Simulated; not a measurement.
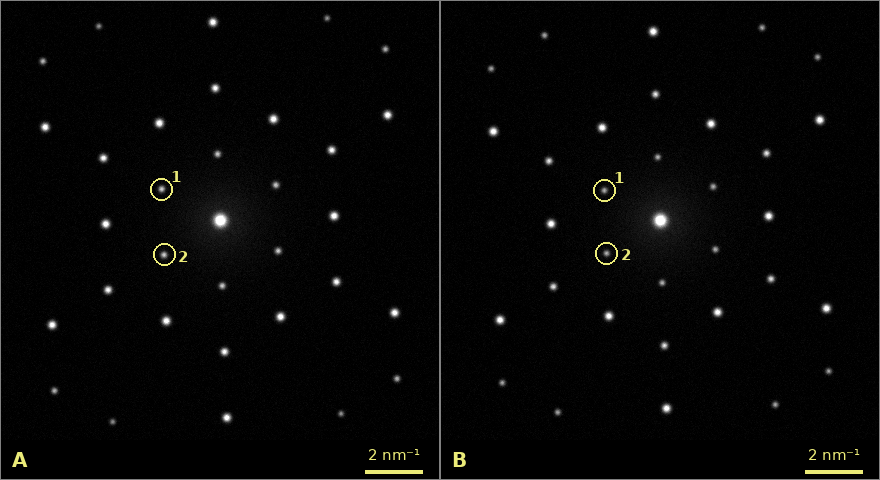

Kinematic electron diffraction patterns (200 kV, B = 0.5 Å², same scale) along [111] of the run's own cell, for the start and the end of one relaxation of Tl with DFT PBE, scalar-relativistic, plane waves, PAW. k mesh 6×6×6. The start is a generated model structure, and the relaxation ends in the nearest stationary point of its symmetry, not necessarily the ground state. Spot 1 is -1 0 1 and spot 2 is 0 -1 1 in both.

Start structure:

```
Tl
1.0
     4.28503    2.47396    7.87875
    -4.28503    2.47396    7.87875
     0.00000   -4.94792    7.87875
Tl
12
Direct
  0.02557 0.63190 0.02557
  0.02557 0.02557 0.63190
  0.63190 0.02557 0.02557
  0.97443 0.36810 0.97443
  0.36810 0.97443 0.97443
  0.97443 0.97443 0.36810
  0.23417 0.60873 0.23417
  0.23417 0.23417 0.60873
  0.60873 0.23417 0.23417
  0.76583 0.39127 0.76583
  0.39127 0.76583 0.76583
  0.76583 0.76583 0.39127
```

Which pattern belongs to the start structure, and which to the relaxed one?

A is the start: its cell gives d(1) = 4.285 Å, d(2) = 4.285 Å and an angle of 60.0°. B is the relaxed structure, with d(1) = 4.496 Å (+4.9 %), d(2) = 4.496 Å (+4.9 %) and 60.0°.

Name reflections whose intensity changes strongly on relaxation.

0 2 -2 goes from 64 to 36 % of the strongest spot; 0 1 -1 goes from 23 to 13 % of the strongest spot.

What did the relaxation do to the structure and the energy?

The volume changed by -14.1 % to 35.88 Å³ an atom; with the mean shift removed, the atoms moved by up to 1.30 Å relative to the cell; the space group stayed R-3m (No. 166); the free energy fell by 120 meV an atom. Relaxed cell: a = 8.047 Å, b = 8.047 Å, c = 8.047 Å, α = 67.93°, β = 67.93°, γ = 67.93°.

Run time: the PBE cell relaxation behind this (12 atoms in its input) took 34 min on one thread of Intel Xeon Platinum 8375C (Ice Lake), with a peak memory of 1.4 GiB. Command: `dft run input.yaml --threads 1 --pin off --max-ram 2560MiB --backend cpu --events-out ev --progress --plain --runs-dir out`. The host was shared with other jobs. The program was a development build.
